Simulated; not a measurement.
System: NbAs, space group F-43m (No. 216) (cell built by us, not taken from a database).

Structure:
```
CELL_PARAMETERS angstrom
0.00000 2.92602 2.92602
2.92602 0.00000 2.92602
2.92602 2.92602 0.00000
ATOMIC_POSITIONS crystal
Nb 0.00000 0.00000 0.00000
As 0.25000 0.25000 0.25000
```

Computed with an electronic-structure code: fixed-spin-moment curve at fixed atoms: the total collinear moment of the cell is held, energies count from the lowest point of the curve; plane-wave DFT of a periodic cell. Level: r2SCAN, collinear spin.

cell charge 0 e; exact exchange fraction 0; potentials PAW default; wave cutoff 500 eV; k mesh 12x12x12; k shift none; occupation rule Gaussian; occupation width 0.1 eV.

What does the calculation give for the energy above the lowest against held cell moment? The held cell moment takes the values 0.00, 0.25, 0.50, 0.75, 1.00, 1.25, 1.50, 1.75, 2.00 μB.

The energy above the lowest is 42.0 meV/atom at held cell moment 0.00 μB and 11.7 meV/atom at 2.00 μB; the lowest computed point is at held cell moment 1.50 μB (0.0 meV/atom), and no other minimum shows.

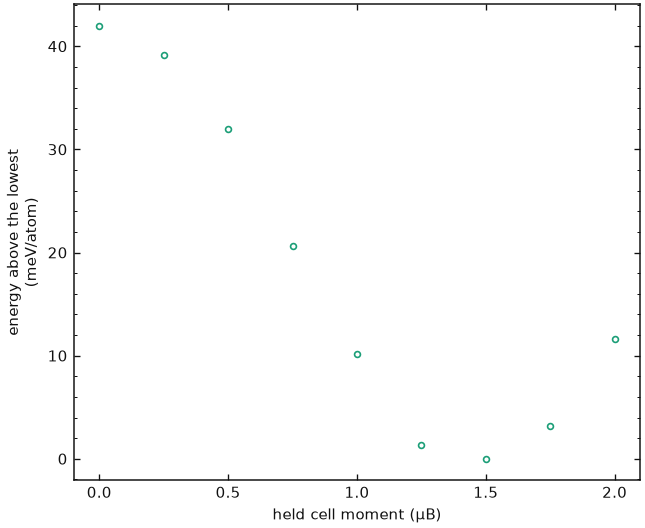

Note: one run started without moments; not tested for a lower state.

Run times: 9 timed runs behind this (r2SCAN single point; inputs of 2 atoms) took 13 to 51 s of wall time each (median 46 s), on one thread of Arm Neoverse V2. Launch command: `dft run input.yaml --threads 1 --pin off --max-ram 2560MiB --backend cpu --events-out ev --progress --plain --runs-dir out`. The hosts were shared with other jobs. The program was a development build.
